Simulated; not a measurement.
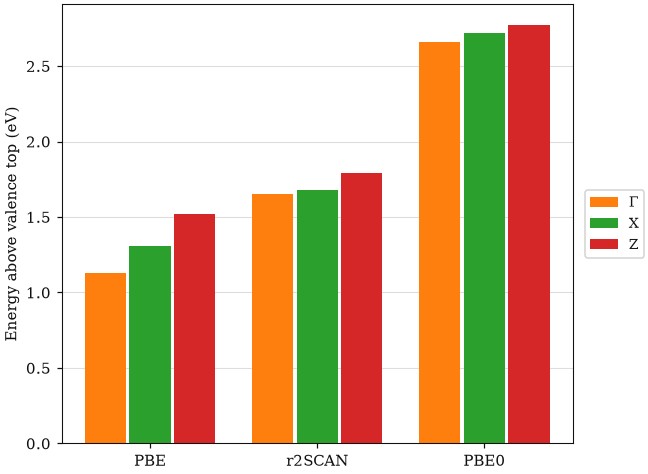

Lowest conduction level at each named k point, counted from the valence-band top at Γ, by several methods on one cell of chalcopyrite-type Ga2AsP, space group I-42d, 8 atoms in the primitive cell, relaxed with r2SCAN; a = 5.558 Å, c = 11.106 Å (tetragonal axes). All runs are without spin-orbit coupling and carry no moments. In reduced coordinates of the cell that was run, X is (0.5, −0.5, 0) and Z is (0.5, 0.5, −0.5).

```
method  program  Γ (eV)  X (eV)  Z (eV)
   PBE  unnamed    1.13    1.31    1.52
r2SCAN  unnamed    1.65    1.68    1.79
  PBE0  unnamed    2.66    2.72    2.77
```

What does HSE06 give? It was run as: HSE06, built-in PAW set, 4×4×4 k mesh, 420 eV cutoff, fixed occupations.

HSE06 screens off the long-range part of PBE0's exact exchange, so it lies between PBE and PBE0, here 0.60 eV under PBE0 at Γ. HSE06 gives 2.06 eV at Γ, 2.10 eV at X and 2.13 eV at Z, which is +0.93 eV from PBE at Γ.

Does HSE06 shift these levels rigidly from PBE?

The shifts are +0.93 eV at Γ, +0.79 eV at X and +0.61 eV at Z, and at points that aren't plotted +0.83 eV (N), +0.83 eV (P), +0.68 eV (Σ) and +0.78 eV (Y): over the named points that both runs hold, a spread of 0.32 eV on a mean of 0.78 eV, so one shift doesn't describe them.

How do the methods rank at Γ?

From low to high: PBE 1.13, r2SCAN 1.65, HSE06 2.06, PBE0 2.66 eV.

Settings. PBE: built-in PAW set, 6×6×6 k mesh, 420 eV cutoff, Fermi-Dirac smearing of 0.02 eV. r2SCAN: built-in PAW set, 6×6×6 k mesh, 500 eV cutoff, fixed occupations. PBE0: built-in PAW set, 4×4×4 k mesh, 420 eV cutoff, fixed occupations.

Spin-orbit coupling is left out, which matters for As. The cell was built by a generator and needn't be a form met in nature. r2SCAN, HSE06 and PBE0: the PAW data sets were made with another functional. LDA, GGA and most meta-GGA functionals understate gaps. HSE06 and PBE0: the k mesh is thin for exact exchange. In reduced coordinates of the cell that was run, N is (0.5, 0, 0), P is (0.75, −0.25, −0.25), Σ is (0.313, −0.313, 0.313) and Y is (0.5, −0.5, 0.125).

Wall time of the runs with 8 atoms in the input: PBE band structure, 17 s; r2SCAN single point, 20 s; PBE0 single point, 3.3 min; HSE06 single point, 3.3 min. They ran on 4 threads of Arm Neoverse V2. Launch command: `dft run input.yaml --threads 4 --pin off --max-ram 6451MiB --backend cpu --events-out ev --progress --plain --runs-dir out`. Each time covers all that its run computed. The hosts were shared, and the program was a development build.
